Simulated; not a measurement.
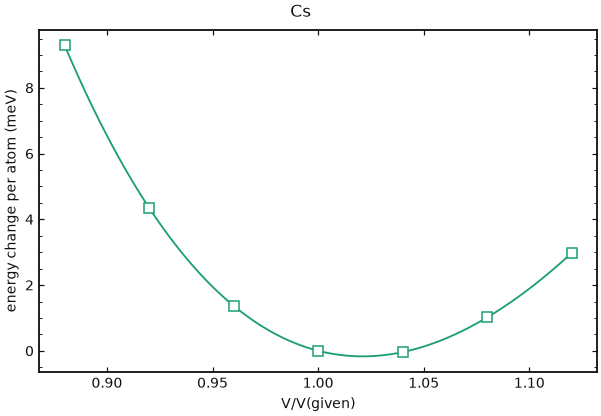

Plotted: energy change per atom against V/V(given) for Cs, space group Fd-3m (No. 227).

Structure:
```
CELL_PARAMETERS angstrom
0.00000 6.03673 6.03673
6.03673 0.00000 6.03673
6.03673 6.03673 0.00000
ATOMIC_POSITIONS crystal
Cs 0.12500 0.12500 0.12500
Cs 0.87500 0.87500 0.87500
```

Method: plane-wave DFT, scalar-relativistic PAW made under PBE with cores redone for the functional, no dispersion; the given relaxed cell is scaled uniformly, energy at zero smearing counts from the unscaled cell, pressure at the given Fermi-Dirac smearing is positive in compression. Level: BLYP, no spin polarisation.

wave cutoff 420 eV; smearing width 0.1 eV; k mesh 5×5×5.

V(given) is 219.99 Å³/atom.

**Give the fitted equation-of-state parameters.**

A third-order Birch–Murnaghan fit gives V0 = 224.62 Å³/atom, B0 = 0.555 GPa and B′ = 3.9.

Timing: 7 timed runs behind this (BLYP equation of state; inputs of 2 atoms) took 1.2 to 2.2 s of wall time each (median 1.4 s), on 2 threads (processor not recorded). The program was a development build.
